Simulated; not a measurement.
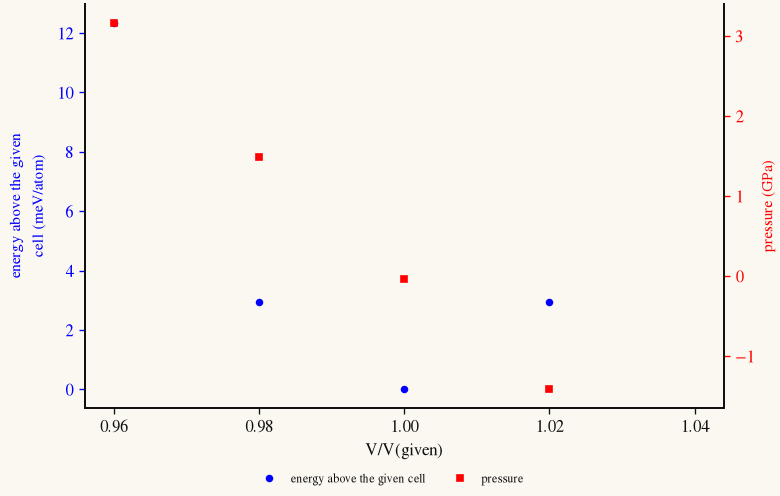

The plot gives the computed energy above the given cell and pressure against V/V(given) for ThP, space group F-43m (No. 216) (cell built by us, not taken from a database).

Cell as given: a = 4.507 Å, b = 4.507 Å, c = 4.507 Å, α = 60.00°, β = 60.00°, γ = 60.00°; 2 atoms.

Method: plane-wave density functional theory, PAW datasets, Gaussian smearing 0.05 eV: equation of state, the given cell scaled in volume with shape and atoms relaxed at each volume; third-order Birch-Murnaghan fit. Level: PBEsol, no spin polarisation.

```json
{"setting": "PAW set", "value": "soft_2"}
{"setting": "wave cutoff", "value": "420 eV"}
{"setting": "k mesh", "value": "8×8×8"}
```

V(given) is 32.37 Å³/atom.

The point at V/V(given) 1.04 is left out of the plot. What does the calculation give there?

```json
{"V/V(given)": "1.04", "energy above the given cell (meV/atom)": "11.22", "pressure (GPa)": "-2.674"}
```

Time and hardware: 5 of the runs behind this (PBEsol single point; inputs of 2 atoms) needed 1.6 to 5.8 s of wall time each (median 1.7 s), on 4 threads (processor not recorded). The program was a development build.
